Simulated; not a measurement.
ThNCl: several calculations on one system

### Relaxation

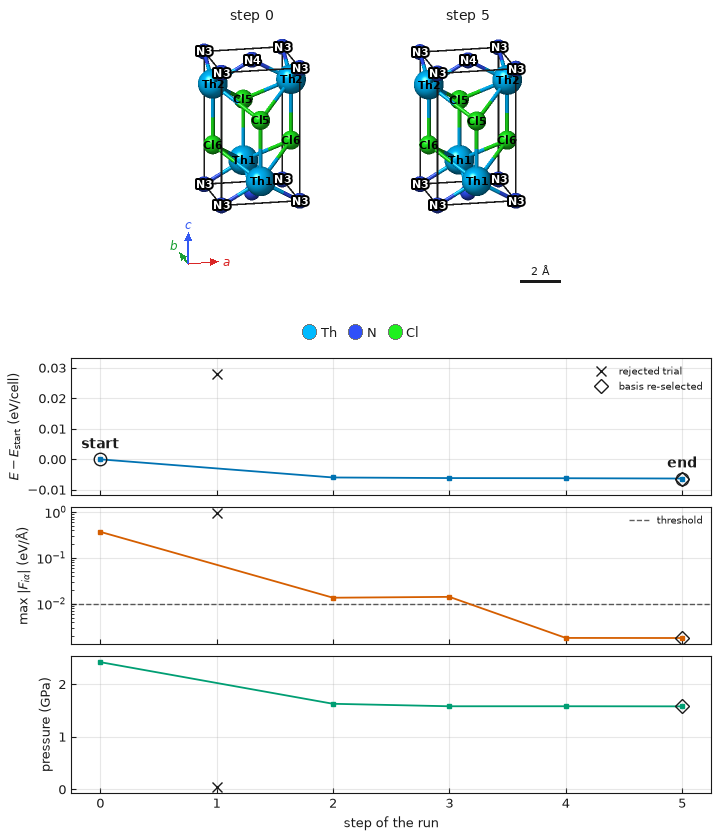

First and last geometry of a relaxation of crystalline ThNCl (built on the PbFCl type), with the history of the run. A ball-and-stick model of the cell of the calculation, seen slightly off an axis.

Case: volume × 0.980.

Computed with DFT PBE, scalar-relativistic, plane waves, PAW.

Input
```yaml
crystal:
  lattice:
    - [4.067072564, 0.0, 0.0]
    - [0.0, 4.067072564, 0.0]
    - [0.0, 0.0, 7.0020932708]
  atoms:
    - { symbol: Th, position: [0.5, 0.0, 0.163784043] }
    - { symbol: Th, position: [0.0, 0.5, 0.836215957] }
    - { symbol: "N", position: [0.0, 0.0, 0.0] }
    - { symbol: "N", position: [0.5, 0.5, 0.0] }
    - { symbol: Cl, position: [0.5, 0.0, 0.6230211441] }
    - { symbol: Cl, position: [0.0, 0.5, 0.3769788559] }
basis:
  ecutwfc: 420
  ecutrho_ratio: 4
kpoints:
  mp_grid: { grid: [6, 6, 4] }
hamiltonian:
  xc: pbe
scf:
  occupations: { method: gaussian, width: 0.05 }
output:
  forces: true
  stress: true
  eigenvalues: true
relax:
  f_tol: 0.01
  max_steps: 40
  cell: { stress_tol: 0.1, fix: [volume] }
```

Read the history and describe the run.

It converged. The energy falls by 6.3 meV per cell of the calculation in 3 accepted moves (5 points after the start). The largest force component goes from 0.37 to 0.0018 eV/Å. Pressure: 2.42 GPa at the start and 1.58 GPa at the end. The line search rejected the trial step at point 1 of the run, counted from 0. At 1 point the geometry stayed and the basis and grid were re-selected for the new cell (energy shift of 0.1 meV per cell of the calculation at most each time). The largest moves relative to the cell, 0.015 Å, are those of Th1 and Th2. Th1 goes along +c. By element the largest moves are Th 0.015 Å, Cl 0.010 Å. N stays in place. The drawn cell changes at constant volume: a = b 4.067 → 4.078 Å (+0.3 %), c 7.002 → 6.965 Å (−0.5 %). Some distances before and after: Th1–Cl5 3.216 → 3.175 Å, Th1–N3 2.335 → 2.344 Å, Th1–Cl5 (another image) 3.786 → 3.791 Å. The space group stays P4/nmm (No. 129).

| step | E − E(0), meV/atom | largest force component, eV/Å | pressure, GPa | note |
| --- | --- | --- | --- | --- |
| 0 | 0.00 | 0.3718 | 2.42 |  |
| 1 | 4.64 | 0.9542 | 0.04 | rejected |
| 2 | -0.99 | 0.0136 | 1.63 |  |
| 3 | -1.02 | 0.0142 | 1.58 |  |
| 4 | -1.03 | 0.0018 | 1.58 |  |
| 5 | -1.05 | 0.0018 | 1.58 | same geometry, new basis |

### Relaxation

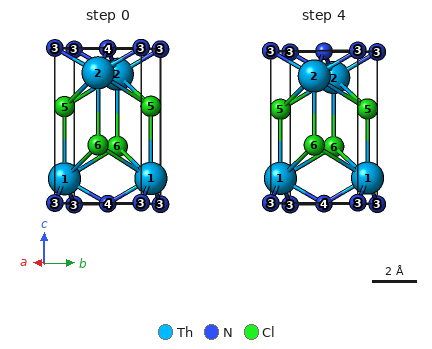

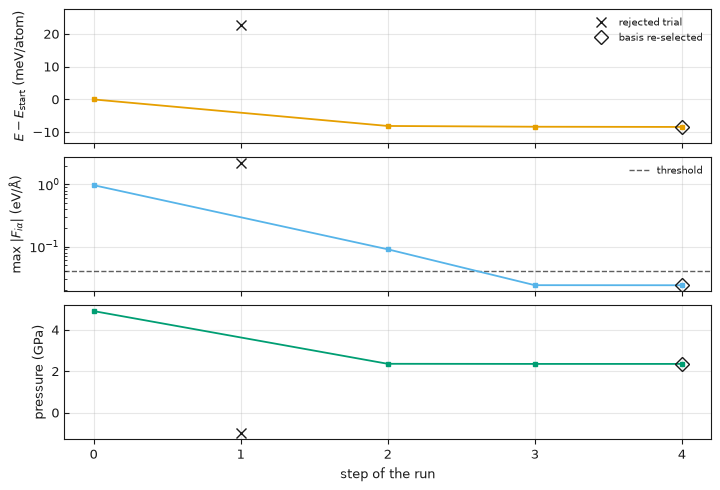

First and last geometry of a relaxation of a crystal of ThNCl (built on the PbFCl type) (coarse preliminary run), with the history of the run. The picture is a ball-and-stick view of the cell of the calculation, seen from a free direction.

Case: volume 19.135 Å^3/atom.

Theory: DFT PBE, scalar-relativistic, plane waves, PAW.

Input
```yaml
crystal:
  lattice:
    - [4.0305569714, 0.0, 0.0]
    - [0.0, 4.0305569714, 0.0]
    - [0.0, 0.0, 7.0672995223]
  atoms:
    - { symbol: Th, position: [0.5, 0.0, 0.1611340583] }
    - { symbol: Th, position: [0.0, 0.5, 0.8388659417] }
    - { symbol: "N", position: [0.0, 0.0, 0.0] }
    - { symbol: "N", position: [0.5, 0.5, 0.0] }
    - { symbol: Cl, position: [0.5, 0.0, 0.6265615694] }
    - { symbol: Cl, position: [0.0, 0.5, 0.3734384306] }
basis:
  ecutwfc: 420
  ecutrho_ratio: 4
kpoints:
  mp_grid: { grid: [4, 4, 4] }
hamiltonian:
  xc: pbe
scf:
  occupations: { method: gaussian, width: 0.05 }
output:
  forces: true
  stress: true
  eigenvalues: true
relax:
  f_tol: 0.04
  max_steps: 40
  cell: { stress_tol: 0.4, fix: [volume] }
```

What do the curves and the structures tell?

It converged. The energy falls by 8.4 meV per atom in 2 accepted moves (4 points after the start). The largest force component goes from 0.98 to 0.024 eV/Å. Pressure: 4.90 GPa at the start and 2.35 GPa at the end. The line search rejected the trial step at point 1 of the run, counted from 0. At 1 point the geometry stayed and the basis and grid were re-selected for the new cell (energy shift of 0.1 meV per atom at most each time). The largest moves relative to the cell, 0.040 Å, are those of Th1, Th2, Cl5 and Cl6. Cl5 goes along −c. Largest moves by element: Cl 0.040 Å, Th 0.040 Å. N stays in place. The drawn cell changes at constant volume: a = b 4.031 → 4.068 Å (+0.9 %), c 7.067 → 6.939 Å (−1.8 %). Among the contacts that change: Th1–Cl5 3.289 → 3.150 Å, Th1–N3 2.315 → 2.340 Å, Th1–Cl5 (another image) 3.778 → 3.789 Å, Th1–Cl6 3.221 → 3.232 Å. The space group stays P4/nmm (No. 129). The run took about 29 core-seconds on a shared host.

### Distortion

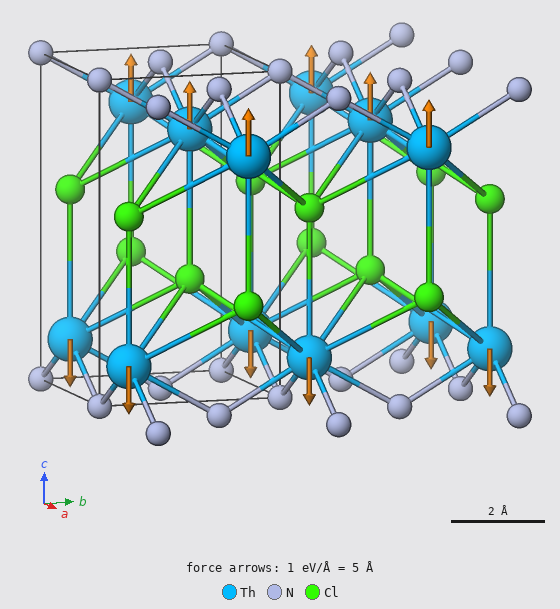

A changed version of a crystal of ThNCl (built on the PbFCl type), with the computed forces as orange arrows. Besides, the cell is strained by +1.0 % along c and −0.1 % across it (volume +0.9 %). Style: ball-and-stick. Shown: the cell of the calculation, repeated 2 × 2 × 1 with one cell outlined, slightly off an axis.

These are results of DFT PBE, scalar-relativistic, plane waves, PAW, not measurements. Set-up: plane-wave cutoff 420 eV; k-point mesh 6 × 6 × 4; occupations gaussian; smearing width 0.05 eV; no spin polarisation.

Question: How do the forces relate to the distortion?

Answer: The atoms keep their fractional coordinates. No relaxation follows. The energy changes by less than 1 meV per atom. Pressure: −0.2 GPa before, −1.1 GPa after. The principal stresses (compression positive) are −1.4 GPa along c and −0.9 GPa across it. The largest forces, 0.21 eV/Å, act on 2 Th atoms of the calculation's cell. Near-neighbour distances before and after: Cl–Th 3.813 → 3.850 Å, Cl–Th 3.238 → 3.270 Å, N–Th 2.351 → 2.356 Å, Cl–Th 3.264 → 3.269 Å. The space group stays P4/nmm (No. 129).
